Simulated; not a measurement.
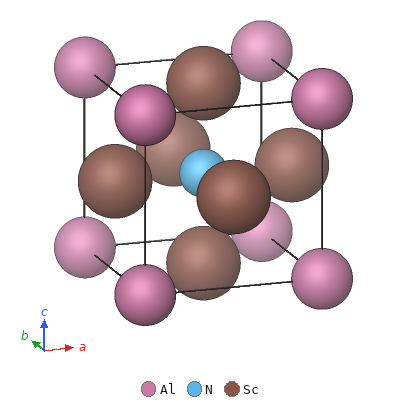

Shown here is a spheres-only view of the crystal, taken slightly off an axis. Atoms at the boundary of the simulation cell (the box) are drawn once for each face, edge or corner they touch.

Input file:
```yaml
crystal:
  lattice:
    - [4.309417, 0.0, 0.0]
    - [0.0, 4.309417, 0.0]
    - [0.0, 0.0, 4.309417]
  atoms:
    - { symbol: Al, position: [0.0, 0.0, 0.0] }
    - { symbol: "N", position: [0.5, 0.5, 0.5] }
    - { symbol: Sc, position: [0.5, 0.5, 0.0] }
    - { symbol: Sc, position: [0.0, 0.5, 0.5] }
    - { symbol: Sc, position: [0.5, 0.0, 0.5] }
  symmetry: { tolerance: 0.0003 }
kpoints:
  mp_grid: { grid: [3, 3, 3], shift: [0, 0, 0] }
magnetization:
  spin_polarized: false
scf:
  occupations: { method: fermi_dirac }
hamiltonian:
  pseudopotentials: { kind: paw }
  xc: hse06
basis:
  ecutwfc: 420
  fft_grid_basis: typed
output:
  forces: true
  stress: true
  eigenvalues: true
  bader: true
  populations: true
  elf: true
  write_potential: true
  volumetric_format: npy
  dos:
    e_range: [-12, 8]
    de: 0.05
    projected: { site_lists: { Al: [Al], "N": ["N"], Sc: [Sc] } }
```

Electronic-structure method: DFT, PAW plane waves, HSE06. Parameters: plane waves to 420 eV, Brillouin-zone sampling on a 3×3×3 mesh, Fermi-Dirac smearing of 0.1 eV, no spin polarisation.

> What net charge does each kind of atom have (Bader)?

Sc +1.45 e; Al -2.22 e; N -2.12 e.

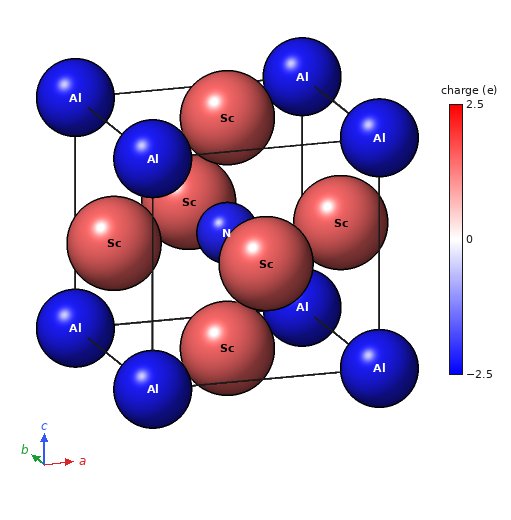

The atoms coloured by those charges.

Note that this is a generated cell, made by putting these elements into a known structure type (the compound may or may not exist in this form), and that it hasn't been relaxed. It went into a calculation with the program.

At this level of theory the cell isn't at rest (compressed, at 8 GPa), so its distances can differ from those at equilibrium, the more so the softer the solid.

Timing: the run behind this (5 atoms in its input) took 32 s of wall time on 2 threads (processor not recorded). The program was a development build.
